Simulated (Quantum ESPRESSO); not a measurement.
# Run report: LaCoO₃, projected density-of-states run (part 3 of 3)

LaCoO₃ (Pm-3m, 5 atoms in the cell); Kohn-Sham DFT of a periodic cell, PBE, DFT+U, JTH 2.0 PBE, spin-polarised (Quantum ESPRESSO 7.5); cutoff 680.28 eV, 2×2×2 k-mesh, Gaussian smearing of 0.05 eV, collinear spins. The structure was built on a prototype by a generator; it need not be a known phase.

Geometry of the input (Å; fractional positions):
```
3.8200  0.0000  0.0000
0.0000  3.8200  0.0000
0.0000  0.0000  3.8200
La 0.0000  0.0000  0.0000
Co 0.5000  0.5000  0.5000
O  0.0000  0.5000  0.5000
O  0.5000  0.5000  0.0000
O  0.5000  0.0000  0.5000
```

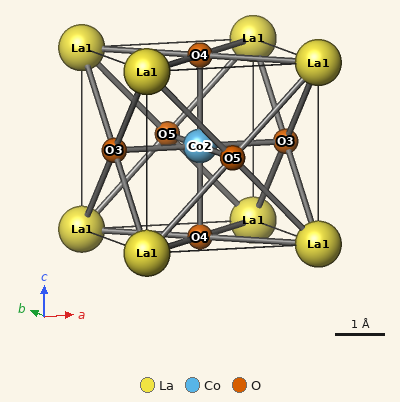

Figure 1. The structure (ball-and-stick view of the cell of the calculation, seen slightly off an axis; atoms are numbered from 1 in the order of the input).

### Output, continued
```
          k = 0.0000-0.5000 0.0000 (  2240 PWs)   bands (ev):

   -83.3593 -47.2925 -46.3219 -46.1444 -17.4615  -5.2508  -3.8577  -3.3360
    -0.9657  -0.9636  -0.0515   6.4414   7.8733   8.1723   9.1511   9.1579
     9.7452  10.3540  10.5175  10.5342  12.1793  12.2330  12.2387  12.2610
    13.2701  17.2872  17.5290  17.5582  17.6575  17.6585  17.8243  17.8271
    19.0529  19.2930  19.5193

          k = 0.0000-0.5000-0.5000 (  2216 PWs)   bands (ev):

   -83.3597 -47.2925 -46.3226 -46.1451 -17.3996  -4.4929  -4.1511  -3.9765
    -0.7976  -0.6154  -0.4726   6.4070   6.7018   6.8088   7.6232   8.4021
    10.3959  11.2353  11.6490  11.6681  11.8433  11.8454  12.3620  12.7092
    15.9037  17.2771  17.3040  17.5715  17.5940  17.6738  17.6968  17.7012
    19.7233  19.8133  21.5727

          k =-0.5000 0.0000 0.0000 (  2240 PWs)   bands (ev):

   -83.3598 -47.2911 -46.3226 -46.1452 -17.4593  -5.4395  -3.5356  -3.4494
    -0.9545  -0.9066  -0.1353   6.8213   8.0328   8.7584   8.8639   8.8925
     8.9468  10.1083  10.2057  10.6593  11.9423  12.0094  12.4398  12.8711
    13.6531  17.2663  17.5174  17.5578  17.6361  17.6579  17.8563  17.8727
    19.0643  19.3479  19.5901

          k =-0.5000 0.0000-0.5000 (  2216 PWs)   bands (ev):

   -83.3605 -47.2910 -46.3233 -46.1459 -17.3979  -4.3785  -4.1741  -4.1727
    -0.7422  -0.5239  -0.5213   6.6201   6.9027   7.3139   7.5506   7.8200
     9.9992  11.3764  11.3974  11.6178  11.7594  11.8989  12.0463  13.0459
    16.1913  17.2819  17.2823  17.5619  17.5970  17.6885  17.6924  17.6960
    19.6478  19.9468  21.6851

          k =-0.5000-0.5000 0.0000 (  2216 PWs)   bands (ev):

   -83.3597 -47.2925 -46.3225 -46.1451 -17.3996  -4.4929  -4.1513  -3.9763
    -0.7977  -0.6154  -0.4727   6.4070   6.7031   6.8096   7.6211   8.4021
    10.3956  11.2370  11.6496  11.6669  11.8420  11.8455  12.3617  12.7088
    15.9046  17.2771  17.3040  17.5715  17.5941  17.6738  17.6968  17.7012
    19.7234  19.8132  21.5727

          k =-0.5000-0.5000-0.5000 (  2272 PWs)   bands (ev):

   -83.3593 -47.2924 -46.3232 -46.1458 -17.3311  -3.9017  -3.4906  -3.4885
    -1.7172  -1.7163  -1.6324   6.4109   6.6942   6.8971   7.5552   7.8092
     8.4264  12.2188  12.3521  12.7619  12.7625  12.9664  13.0736  15.8503
    16.2440  17.4239  17.4248  17.4504  17.6828  17.9021  17.9062  17.9233
    18.5718  18.6694  18.6761

 ------ SPIN DOWN ----------

          k = 0.0000 0.0000 0.0000 (  2205 PWs)   bands (ev):

   -80.2582 -43.8502 -43.4601 -43.3924 -17.5368  -4.7490  -3.2012  -3.0021
    -1.0728  -1.0721  -1.0236   9.3246   9.4937   9.5037  11.0479  11.6175
    11.6264  11.7399  12.4584  12.9044  12.9490  12.9514  13.7208  15.4740
    16.1451  16.5933  16.6385  17.5574  17.7718  17.7733  17.7912  17.9906
    17.9925  18.0040  19.4906

          k = 0.0000 0.0000-0.5000 (  2240 PWs)   bands (ev):

   -80.2579 -43.8501 -43.4611 -43.3933 -17.4537  -5.2530  -3.3798  -3.0870
    -0.9453  -0.8804  -0.0872   8.8453   8.9811   9.0537   9.8160  10.4074
    10.6525  10.7105  12.0684  12.0951  13.0335  13.5042  14.8481  15.7022
    17.1622  17.5702  17.5706  17.6446  17.6738  17.7555  17.8808  17.8824
    19.1552  19.3628  19.5874

          k = 0.0000-0.5000 0.0000 (  2240 PWs)   bands (ev):

   -80.2581 -43.8521 -43.4600 -43.3923 -17.4553  -5.1199  -3.6731  -2.9330
    -0.9372  -0.9290  -0.0164   8.4770   9.1642   9.1778  10.3280  10.5370
    10.6869  10.7389  11.2206  12.2196  12.2277  14.1746  15.1031  16.3207
    16.9399  17.4141  17.5499  17.5829  17.6680  17.6733  17.8503  17.8536
    19.1760  19.3405  19.5212

          k = 0.0000-0.5000-0.5000 (  2216 PWs)   bands (ev):

   -80.2577 -43.8520 -43.4609 -43.3932 -17.3856  -4.3422  -4.0974  -3.7116
    -0.7915  -0.5665  -0.4559   7.7172   8.1691   9.0657   9.4898   9.6368
    10.3728  11.8686  11.8894  12.9694  13.2305  14.0900  15.1226  16.6774
    17.2868  17.3075  17.5644  17.5992  17.6770  17.7053  17.7096  19.0634
    19.7336  19.9439  21.7592

          k =-0.5000 0.0000 0.0000 (  2240 PWs)   bands (ev):

   -80.2579 -43.8501 -43.4610 -43.3934 -17.4537  -5.2530  -3.3797  -3.0869
    -0.9454  -0.8805  -0.0871   8.8448   8.9811   9.0536   9.8165  10.4075
    10.6506  10.7107  12.0682  12.0950  13.0388  13.5042  14.8450  15.7011
    17.1623  17.5703  17.5707  17.6445  17.6738  17.7561  17.8807  17.8824
    19.1552  19.3629  19.5873

          k =-0.5000 0.0000-0.5000 (  2216 PWs)   bands (ev):

   -80.2575 -43.8500 -43.4619 -43.3942 -17.3927  -4.1151  -4.1132  -4.0079
    -0.7412  -0.4999  -0.4996   7.7082   7.8800   9.6440   9.7200   9.9553
    10.0556  11.6303  11.6419  13.0976  13.1510  14.1150  15.1249  16.1794
    17.2898  17.2914  17.5571  17.6054  17.6911  17.7009  17.7030  19.5278
    19.6627  19.9808  21.7664

          k =-0.5000-0.5000 0.0000 (  2216 PWs)   bands (ev):

   -80.2577 -43.8520 -43.4609 -43.3932 -17.3856  -4.3422  -4.0974  -3.7116
    -0.7916  -0.5665  -0.4559   7.7174   8.1677   9.0640   9.4912   9.6385
    10.3726  11.8684  11.8896  12.9696  13.2309  14.0904  15.1224  16.6766
    17.2868  17.3075  17.5644  17.5992  17.6769  17.7053  17.7096  19.0639
    19.7336  19.9439  21.7592

          k =-0.5000-0.5000-0.5000 (  2272 PWs)   bands (ev):

   -80.2581 -43.8519 -43.4618 -43.3941 -17.3261  -3.7167  -3.4211  -3.4194
    -1.6640  -1.6487  -1.6259   6.7770   9.0465   9.4629   9.6286   9.7616
     9.9776  12.9945  12.9994  13.1245  13.8510  14.5883  15.4973  17.4444
    17.4523  17.4581  17.6793  17.9223  17.9241  17.9330  18.6005  18.6761
    18.6845  18.8402  19.5003

     the Fermi energy is    14.0821 ev

!    total energy              =    -960.13427125 Ry
     total all-electron energy =      -960.134271 Ry
     estimated scf accuracy    <       0.00000034 Ry
     smearing contrib. (-TS)   =      -0.00034080 Ry
     internal energy E=F+TS    =    -960.13393045 Ry

     The total energy is F=E-TS. E is the sum of the following terms:
     one-electron contribution =    -230.20918682 Ry
     hartree contribution      =     133.63286629 Ry
     xc contribution           =     -66.26000644 Ry
     ewald contribution        =    -302.66408016 Ry
     Hubbard energy            =       0.15987300 Ry
     one-center paw contrib.   =    -494.79339632 Ry

     total magnetization       =     2.75 Bohr mag/cell
     absolute magnetization    =     2.93 Bohr mag/cell

     convergence has been achieved in  43 iterations

     negative rho (up, down):  4.166E-05 4.365E-05

     Forces acting on atoms (cartesian axes, Ry/au):

     atom    1 type  1   force =     0.00005455    0.00001767   -0.00000957
     atom    2 type  2   force =    -0.00000990   -0.00006314    0.00006195
     atom    3 type  3   force =    -0.00000891    0.00001397   -0.00001657
     atom    4 type  3   force =    -0.00001473    0.00001059   -0.00002618
     atom    5 type  3   force =    -0.00002101    0.00002092   -0.00000963

     Total force =     0.000118     Total SCF correction =     0.000281
     SCF correction compared to forces is large: reduce conv_thr to get better values

=------------------------------------------------------------------------------=
   JOB DONE.
=------------------------------------------------------------------------------=
```

### File start.out
```
[... set-up as in the main run ...]
     Self-consistent Calculation

     iteration #  1     ecut=    50.00 Ry     beta= 0.30
     Davidson diagonalization with overlap
     ethr =  1.00E-02,  avg # of iterations =  1.7

     =================== HUBBARD OCCUPATIONS ===================
     ------------------------ ATOM    2 ------------------------
     Tr[ns(  2)] (up, down, total) =   4.44418  0.73598  5.18016
     Atomic magnetic moment for atom   2 =   3.70819
     SPIN  1
     eigenvalues:
       0.774  0.782  0.962  0.963  0.964
     eigenvectors (columns):
       0.922  0.387  0.025  0.004 -0.012
       0.022  0.010 -0.662 -0.590  0.462
      -0.006 -0.021  0.493 -0.807 -0.324
       0.388 -0.922 -0.015  0.013 -0.003
      -0.000 -0.012  0.564  0.013  0.825
     occupation matrix ns (before diag.):
       0.775 -0.005  0.002 -0.003  0.001
      -0.005  0.962  0.000  0.000  0.001
       0.002  0.000  0.962 -0.003 -0.001
      -0.003  0.000 -0.003  0.781 -0.002
       0.001  0.001 -0.001 -0.002  0.963
     SPIN  2
     eigenvalues:
       0.120  0.123  0.147  0.168  0.178
     eigenvectors (columns):
       0.375  0.919  0.113  0.015 -0.039
       0.008  0.028  0.045  0.260  0.964
      -0.001 -0.119  0.987 -0.111 -0.012
       0.926 -0.370 -0.049 -0.048  0.018
      -0.038  0.054 -0.098 -0.958  0.262
     occupation matrix ns (before diag.):
       0.123 -0.002  0.003 -0.001 -0.001
      -0.002  0.177 -0.001  0.000  0.002
       0.003 -0.001  0.147 -0.001  0.002
      -0.001  0.000 -0.001  0.121  0.003
      -0.001  0.002  0.002  0.003  0.169

     Number of occupied Hubbard levels =    5.1802

     Magnetic moment per site  (integrated on atomic sphere of radius R)
     atom   1 (R=0.292)  charge=  7.7917  magn= -0.0040
     atom   2 (R=0.206)  charge= 12.1556  magn=  3.3743
     atom   3 (R=0.206)  charge=  5.8963  magn=  0.0294
     atom   4 (R=0.206)  charge=  5.8749  magn=  0.0317
     atom   5 (R=0.206)  charge=  5.9218  magn=  0.0231

[... levels at each k point ...]
     the Fermi energy is    16.9170 ev

!    total energy              =    -956.02910759 Ry
     total all-electron energy =      -956.029108 Ry
     estimated scf accuracy    <       4.80802273 Ry
     smearing contrib. (-TS)   =      -0.00066524 Ry
     internal energy E=F+TS    =    -956.02844234 Ry

     The total energy is F=E-TS. E is the sum of the following terms:
     one-electron contribution =    -199.86973652 Ry
     hartree contribution      =     110.93309792 Ry
     xc contribution           =     -65.86797225 Ry
     ewald contribution        =    -302.66408016 Ry
     Hubbard energy            =       0.15847348 Ry
     one-center paw contrib.   =    -498.71822482 Ry

     total magnetization       =     3.92 Bohr mag/cell
     absolute magnetization    =     4.19 Bohr mag/cell

     convergence has been achieved in   1 iterations

=------------------------------------------------------------------------------=
   JOB DONE.
=------------------------------------------------------------------------------=
```

### File occup.txt
```
 0.0000  0.0000  0.0000  0.0000  0.0000
 0.0000  0.0000  0.0000  0.0000  0.0000
 0.0000  0.0000  0.0000  0.0000  0.0000
 0.0000  0.0000  0.0000  0.0000  0.0000
 0.0000  0.0000  0.0000  0.0000  0.0000
 0.0000  0.0000  0.0000  0.0000  0.0000
 0.0000  0.0000  0.0000  0.0000  0.0000
 0.0000  0.0000  0.0000  0.0000  0.0000
 0.0000  0.0000  0.0000  0.0000  0.0000
 0.0000  0.0000  0.0000  0.0000  0.0000
 1.0000  0.0000  0.0000  0.0000  0.0000
 0.0000  1.0000  0.0000  0.0000  0.0000
 0.0000  0.0000  1.0000  0.0000  0.0000
 0.0000  0.0000  0.0000  1.0000  0.0000
 0.0000  0.0000  0.0000  0.0000  1.0000
 0.0000  0.0000  0.0000  0.0000  0.0000
 0.0000  1.0000  0.0000  0.0000  0.0000
 0.0000  0.0000  0.0000  0.0000  0.0000
 0.0000  0.0000  0.0000  0.0000  0.0000
 0.0000  0.0000  0.0000  0.0000  0.0000
 0.0000  0.0000  0.0000  0.0000  0.0000
 0.0000  0.0000  0.0000  0.0000  0.0000
 0.0000  0.0000  0.0000  0.0000  0.0000
 0.0000  0.0000  0.0000  0.0000  0.0000
 0.0000  0.0000  0.0000  0.0000  0.0000
 0.0000  0.0000  0.0000  0.0000  0.0000
 0.0000  0.0000  0.0000  0.0000  0.0000
 0.0000  0.0000  0.0000  0.0000  0.0000
 0.0000  0.0000  0.0000  0.0000  0.0000
 0.0000  0.0000  0.0000  0.0000  0.0000
 0.0000  0.0000  0.0000  0.0000  0.0000
 0.0000  0.0000  0.0000  0.0000  0.0000
 0.0000  0.0000  0.0000  0.0000  0.0000
 0.0000  0.0000  0.0000  0.0000  0.0000
 0.0000  0.0000  0.0000  0.0000  0.0000
 0.0000  0.0000  0.0000  0.0000  0.0000
 0.0000  0.0000  0.0000  0.0000  0.0000
 0.0000  0.0000  0.0000  0.0000  0.0000
 0.0000  0.0000  0.0000  0.0000  0.0000
 0.0000  0.0000  0.0000  0.0000  0.0000
 0.0000  0.0000  0.0000  0.0000  0.0000
 0.0000  0.0000  0.0000  0.0000  0.0000
 0.0000  0.0000  0.0000  0.0000  0.0000
 0.0000  0.0000  0.0000  0.0000  0.0000
 0.0000  0.0000  0.0000  0.0000  0.0000
 0.0000  0.0000  0.0000  0.0000  0.0000
 0.0000  0.0000  0.0000  0.0000  0.0000
 0.0000  0.0000  0.0000  0.0000  0.0000
 0.0000  0.0000  0.0000  0.0000  0.0000
 0.0000  0.0000  0.0000  0.0000  0.0000
```

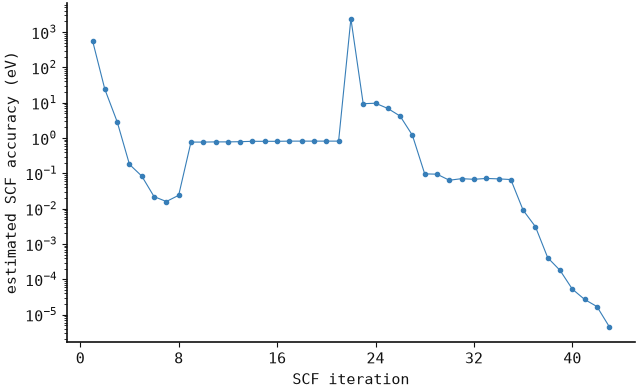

Figure 2. Convergence of the self-consistent field: estimated SCF accuracy against the iteration. The field takes 43 iterations in all.

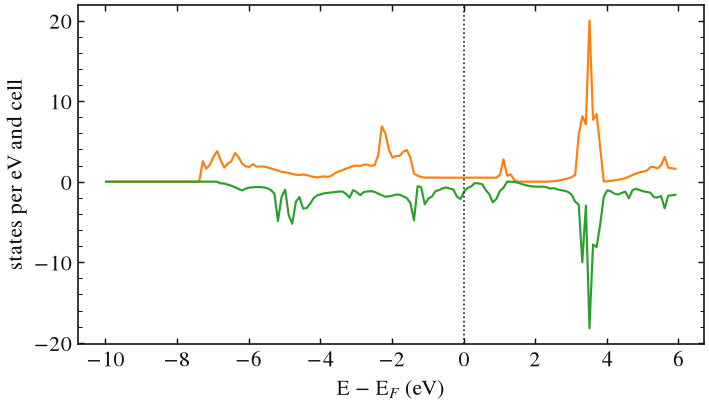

Figure 3. Density of states from the levels on the mesh of the run, whose fine structure reflects that mesh, with energies from the Fermi level of the run (spin down drawn downwards). At the top of the window the curve may fall because the computed bands end.

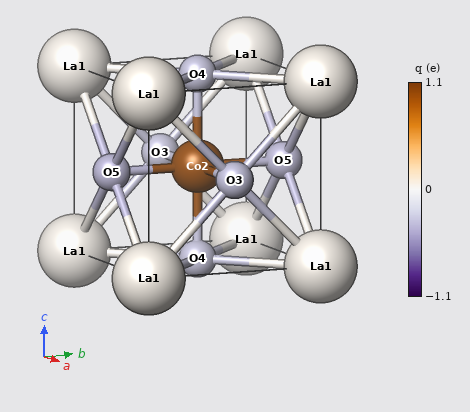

Figure 4. Löwdin charges, as the colour of each atom (ball-and-stick view of the cell of the calculation, seen slightly off an axis; atoms are numbered from 1 in the order of the input). By element: La +0.05, Co +1.02 and O −0.39 to −0.32 e.

### Summary

```tsv
quantity	value
outcome	converged
space group (tolerance 0.01 Å)	Pm-3m (221)
electrons treated	46
free energy	−13063.2923 eV
Fermi energy	14.082 eV
gap on the k-point mesh	none (metallic)
net moment of the cell	2.75 μB
integrated absolute moment	2.93 μB
largest force (length of the vector)	0.002 eV/Å
wall time	5.3 min
peak memory	0.4 GiB
```

### Remarks

Notes on the run: SCF correction compared to forces is large; negative rho. Points of doubt noted for this run: coarse mesh. The k-point mesh is coarse for a cell of this size, so the results may not be converged.

Hardware used: one thread of Arm Neoverse V1. The host was shared with other jobs.
